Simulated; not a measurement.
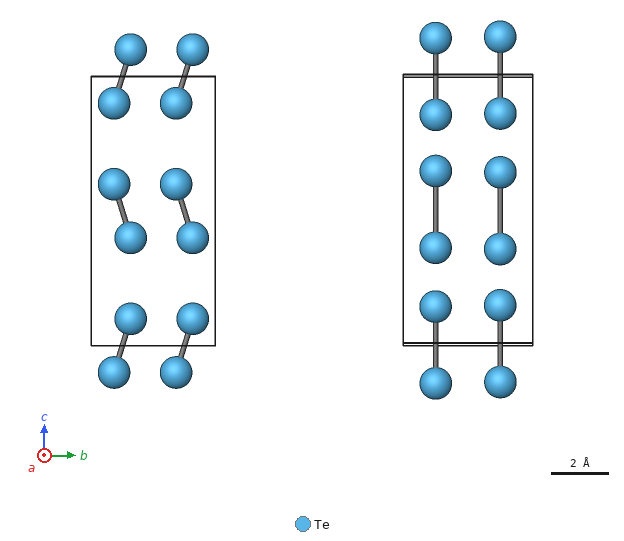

Two geometries of a crystal of Te (built on the F_15 type) (coarse preliminary run), drawn at one scale. One is the start of a relaxation, the other its converged end. Style: ball-and-stick. Shown: the conventional cell (2 times the calculation's cell), along the a axis. Lengths and directions refer to the drawn axes.

Method: DFT PBE, scalar-relativistic, plane waves, PAW. (plane-wave cutoff 420 eV; k-point mesh 4 × 4 × 2; occupations gaussian; smearing width 0.1 eV; no spin polarisation; cell and atoms relaxed; force threshold 0.04 eV/Å; at most 70 steps)

Question: Which geometry has the lower energy?

Answer: The right one is the relaxed one. Case: F type (C2/c, No. 15). The largest moves relative to the cell, 0.51 Å, are those of Te atoms. Cell: a 7.379 → 7.417 Å (+0.5 %), b 4.401 → 4.585 Å (+4.2 %), c 9.767 → 9.722 Å (−0.5 %), β 102.2° → 100.8°. Volume +4.7 %. Among the contacts that change: Te–Te 1.996 → 2.725 Å, Te–Te 3.791 → 3.260 Å, Te–Te 3.842 → 3.342 Å. The space group stays C2/c (No. 15). After 7 accepted moves (9 points after the start) the energy has fallen by 12.407 eV per cell of the calculation. The largest force component goes from 27 to 0.016 eV/Å. Pressure: 38.51 GPa at the start and −0.04 GPa at the end. The line search rejected the trial step at point 4 of the run, counted from 0. The SCF was repeated once at an unchanged geometry on a basis and grid sized afresh for the cell, which shifted the energy by 0.9 meV per cell of the calculation at most. The run took about 50 core-seconds on a shared host.
